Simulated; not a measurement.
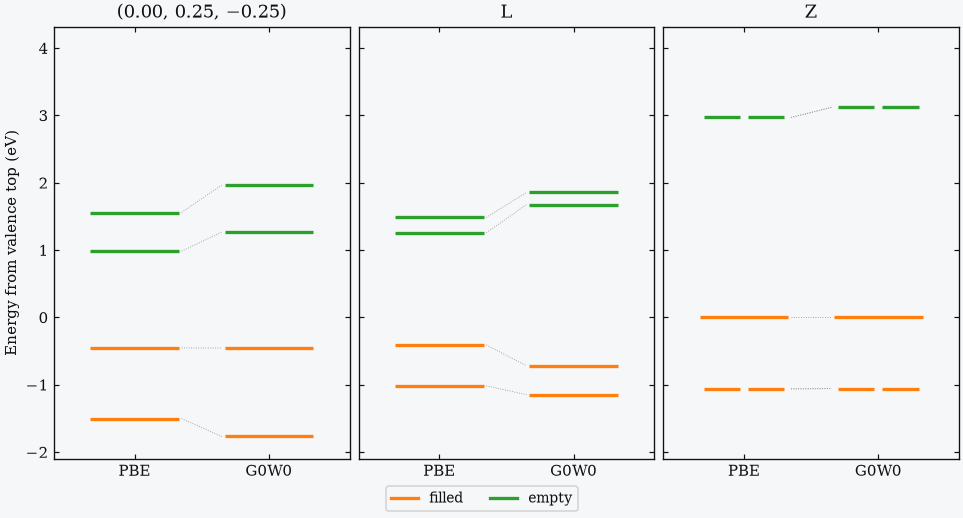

Levels at (0.00, 0.25, −0.25), L and Z in PBE and in G0W0, each set counted from its own valence top. Degenerate partners of corrected states are drawn at the same energy at named points, and can be missing at the others. In reduced coordinates of the cell that was run, L is (0.5, 0, 0) and Z is (0.5, 0.5, 0.5).

System: MoTe2, space group R3m, 3 atoms in the primitive cell, relaxed with r2SCAN+rVV10; a = 3.547 Å, c = 21.312 Å (hexagonal axes). Starting point: PBE, built-in PAW set, no spin polarisation, no spin-orbit coupling, 4×4×4 k mesh, 420 eV cutoff, fixed occupations. Many-body step: G0W0 with empty bands 534, screening cutoff 210 eV and frequency treatment contour deformation.

Question: By how much does the gap open?

Answer: Over the k points that were corrected, the smallest gap goes from 0.98 eV in PBE (Z to (0.00, 0.25, −0.25)) to 1.27 eV in G0W0 (Z to (0.00, 0.25, −0.25)), a change of +0.29 eV (+29 %).

Question: Is the correction a rigid shift of the empty levels?

Answer: Counted from the valence top, the lowest empty level moves by +0.29 eV at (0.00, 0.25, −0.25), +0.42 eV at L and +0.15 eV at Z; over the 11 points that were corrected the shifts run from +0.15 to +0.43 eV: a spread of 0.28 eV on a mean of 0.29 eV, so one scissor shift doesn't describe this level. Only two empty levels a point were corrected, so a higher one could drop under them. The top filled level also moves against the valence top, by −0.44 eV at Γ.

Question: What are the quasiparticle weights at the band edges?

Answer: The quasiparticle weight (renormalisation factor) lies between 0.69 and 0.76 for the top filled and first empty levels.

```csv
k point,PBE direct gap (eV),G0W0 direct gap (eV)
"(0.00, 0.25, −0.25)",1.44,1.72
L,1.67,2.40
Z,2.97,3.12
```

The k mesh is coarse (spacing up to 0.52 Å⁻¹), so the values aren't converged. Spin-orbit coupling is left out, which matters for Te and Mo. The usual form of MoTe2 is the layered 2H one (or 1T′). Bands, cutoffs and mesh are finite, so these values aren't at the basis limit.

Time and hardware: the run behind this (3 atoms in its input) needed 19 min (wall time) on 2 threads of Intel Xeon Platinum 8259CL (Skylake/Cascade Lake), with a peak memory of 1.4 GiB. Launch command: `dft run input.yaml --threads 2 --pin off --max-ram 3686MiB --backend cpu --events-out ev --progress --plain --runs-dir out`. The host was shared, so the time is rough. The program was a development build.
